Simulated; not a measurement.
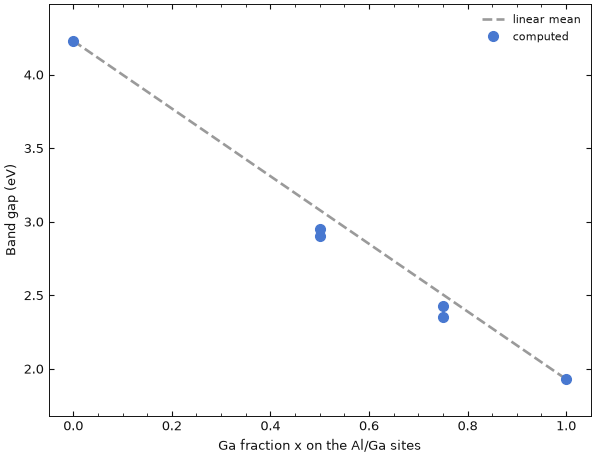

Band gap against composition for ordered alloys between AlN (x = 0) and GaN (x = 1) on the wurtzite lattice, each cell relaxed with r2SCAN. Gaps are the smallest over the k points computed, and direct or indirect in the zone of each ordered cell. Computed with an electronic-structure code: PBE, built-in PAW set, no spin polarisation, no spin-orbit coupling.

How large is the bowing?

With b = (linear mean − gap)/[x(1 − x)], the cells give 0.8 eV for AlGaN₂ (P3m1), 0.5 eV for AlGaN₂ (Pmn2_1), 0.8 eV for AlGa₃N₄ (P3m1) and 0.4 eV for AlGa₃N₄ (Pm). All lie under the line between the end compounds.

| cell | x | atoms | space group | volume (Å³/atom) | gap (eV) | kind |
| --- | --- | --- | --- | --- | --- | --- |
| AlN | 0.00 | 4 | P6_3mc | 10.40 | 4.23 | direct |
| AlGaN₂ | 0.50 | 4 | P3m1 | 10.90 | 2.90 | direct |
| AlGaN₂ | 0.50 | 8 | Pmn2_1 | 10.89 | 2.95 | direct |
| AlGa₃N₄ | 0.75 | 8 | P3m1 | 11.13 | 2.35 | direct |
| AlGa₃N₄ | 0.75 | 8 | Pm | 11.13 | 2.43 | direct |
| GaN | 1.00 | 4 | P6_3mc | 11.37 | 1.93 | direct |

The end compounds differ by 3.0 % in lattice parameter (cube root of the volume). Small ordered cells aren't random alloys; their gaps depend on the ordering. LDA, GGA and most meta-GGA functionals understate gaps. AlGaN₂ and AlGa₃N₄: the cell was built by a generator and needn't be a form met in nature.

Wall-clock times, where recorded: PBE single point (2 runs, 4 atoms), 1.8 to 2.3 s each; PBE band structure (3 runs, 4 to 8 atoms), 11 to 20 s each. They ran on 2 threads of various AMD EPYC, Arm Neoverse and Intel Xeon processors. Each time covers all that its run computed. The hosts were shared, and the program was a development build.
